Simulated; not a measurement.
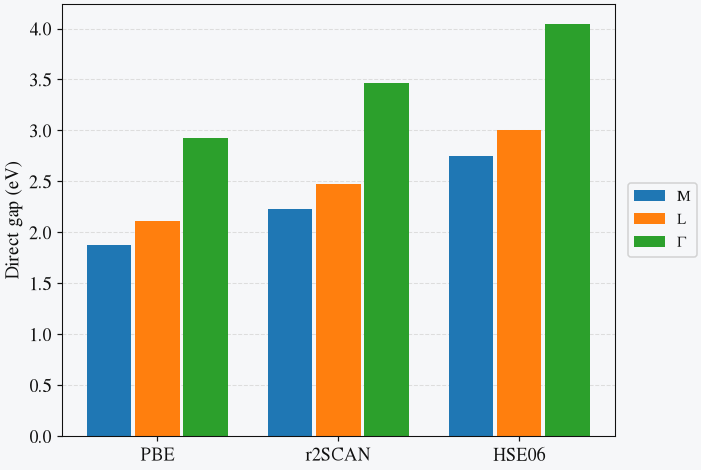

Direct gap at each named k point, by several methods on one cell of CdI2-type SiS₂, space group P-3m1 (No. 164), 3 atoms in the cell, relaxed with r2SCAN+rVV10, then under +3.62 % hydrostatic strain; a = 3.400 Å, c = 6.106 Å (hexagonal axes). All runs are without spin-orbit coupling and carry no moments. The names follow the standardised cell of this lattice; in reduced coordinates of the cell that was run, M is (0.5, 0, 0) and L is (0.5, 0, 0.5). The smallest gap is indirect or lies off these points.

> Does HSE06 open these direct gaps by one amount over PBE?

The shifts are +0.87 eV at M, +0.89 eV at L and +1.11 eV at Γ, and at points that aren't plotted +1.06 eV (A), +1.10 eV (K) and +1.16 eV (H): over the named points that both runs hold, a spread of 0.29 eV on a mean of 1.03 eV, so one shift describes them only roughly.

> How do the methods rank at M?

From low to high: PBE 1.88, r2SCAN 2.23, HSE06 2.75 eV.

```csv
method,program,M (eV),L (eV),Γ (eV)
PBE,unnamed code,1.88,2.11,2.93
r2SCAN,unnamed code,2.23,2.47,3.47
HSE06,unnamed code,2.75,3.00,4.04
```

Settings. PBE: built-in PAW set, 12×12×4 k mesh, 420 eV cutoff, Fermi-Dirac smearing of 0.02 eV. r2SCAN: built-in PAW set, 12×12×4 k mesh, 500 eV cutoff, fixed occupations. HSE06: built-in PAW set, 6×6×4 k mesh, 420 eV cutoff, fixed occupations.

The cell was built by a generator and needn't be a form met in nature. LDA, GGA and most meta-GGA functionals understate gaps. r2SCAN and HSE06: the PAW data sets were made with another functional. HSE06: the k mesh is thin for exact exchange. Over all k points computed the smallest gap is 1.28 eV in PBE, 1.61 eV in r2SCAN and 2.23 eV in HSE06, from the valence top at a point off the named ones to the conduction bottom at M. The names follow the standardised cell of this lattice; in reduced coordinates of the cell that was run, A is (0, 0, 0.5), K is (0.333, 0.333, 0) and H is (0.333, 0.333, 0.5).

Wall time of the runs with 3 atoms in the input: PBE single point, 1.1 s; r2SCAN single point, 2.6 s; HSE06 single point, 26 s. They ran on 4 threads of Arm Neoverse V1. Launch command: `dft run input.yaml --threads 4 --pin off --max-ram 3686MiB --backend cpu --events-out ev --progress --plain --runs-dir out`. Each time covers all that its run computed. The hosts were shared with other jobs. The program was a development build.
